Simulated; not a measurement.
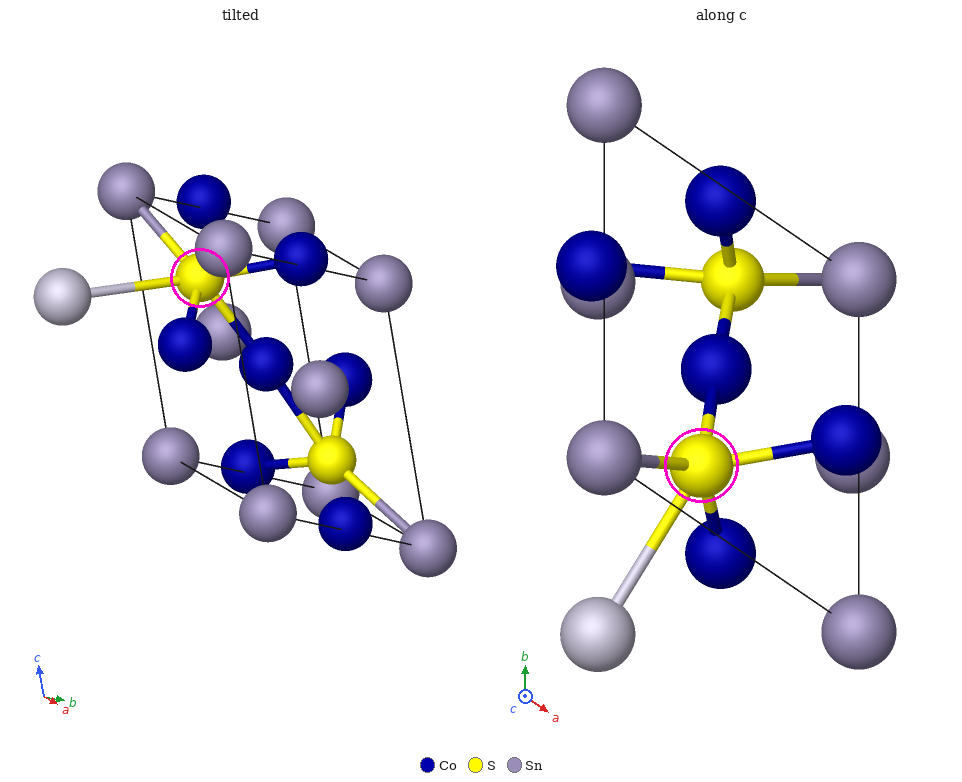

The structure above is drawn in ball-and-stick style and viewed slightly off an axis and along the c axis. The unit cell is outlined; an atom on or near a face, edge or corner is repeated at each equivalent position. The neighbours of the ringed atom that lie outside the box are added in fainter colours.

The cell is given by a = 5.315 Å, b = 5.466 Å, c = 5.509 Å, α = 94.07°, β = 116.10°, γ = 118.33°.

Question: Find the formula by counting the atoms in the cell.

Answer: Co3Sn2S2. The cell holds 3 Co, 2 Sn, 2 S, counting shared atoms by their share.

Question: Name the atom inside the ring and give its neighbours.

Answer: It is a sulfur atom, bonded to three Co and two Sn (about 2.1 to 2.3 Å to Co, 2.7 to 3.1 Å to Sn).

The structure is a known structure type with the cell strained and the atoms shaken on purpose; no relaxation was done. The program was used for an electronic-structure calculation on it.

At this level of theory the cell isn't at rest (compressed, at 13 GPa), so its distances can differ from those at equilibrium, the more so the softer the solid.

The run behind this (7 atoms in its input) took 7.4 min of wall time on one thread of Intel Xeon 6975P-C (Granite Rapids). Launch command: `dft run input.yaml --threads 1 --pin off --max-ram 2560MiB --backend cpu --events-out ev --progress --plain --runs-dir out`. The host was shared with other jobs. The program was a development build.
